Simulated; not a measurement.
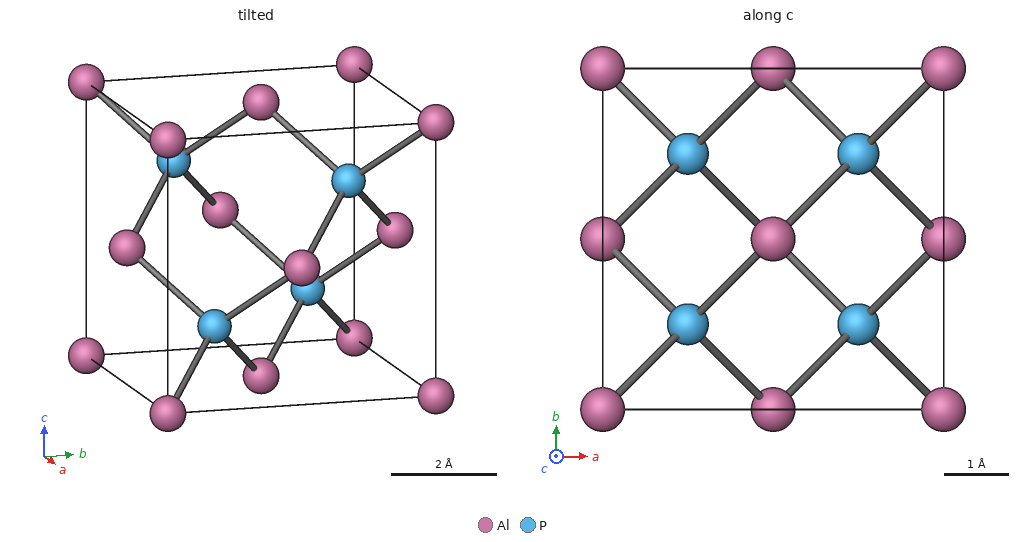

The figure gives a ball-and-stick picture of the atoms, viewed slightly off an axis and along the c axis. The conventional unit cell is drawn as a box.

AlP, zinc blende (sphalerite type), space group F-43m (No. 216), a = 5.369 Å, b = 5.369 Å, c = 5.369 Å, α = 90.00°, β = 90.00°, γ = 90.00°. The structure comes from a structure type filled with these elements by a generator (whether the compound takes this form wasn't checked). The cell was then strained or its atoms displaced on purpose. It went into a calculation with the program.

This one geometry was computed with an electronic-structure code (DFT, plane waves, PAW) at three levels of theory: HSE06, r2SCAN and PBE. It was relaxed with r2SCAN and then strained.

> How does the band gap change with the level of theory?

PBE: a gap of 1.48 eV, indirect; r2SCAN: a gap of 1.81 eV, indirect; HSE06: a gap of 2.16 eV, indirect.

> Collect the results in a table.

| level | cutoff (eV) | k-mesh of the run's cell | gap (eV) | pressure (GPa) |
| --- | --- | --- | --- | --- |
| HSE06 | 420 | 6×6×6 | 2.16 | 6.1 |
| r2SCAN | 500 | 8×8×8 | 1.81 | 6.2 |
| PBE | 420 | 8×8×8 | 1.48 | 7.4 |

Gaps are taken on the k-mesh, the band path or extra points of each run.

Wall-clock times with 2 atoms in the input: PBE single point, 0.76 s on 2 threads; r2SCAN single point, 1.4 s on 2 threads; HSE06 single point, 16 s on one NVIDIA H100 GPU, with 2 threads. They ran on 2 threads of AMD EPYC 7R13 (Zen 3), plus one NVIDIA H100 GPU for one of the runs. This isn't a like-for-like benchmark. The hosts were shared, and the program was a development build.
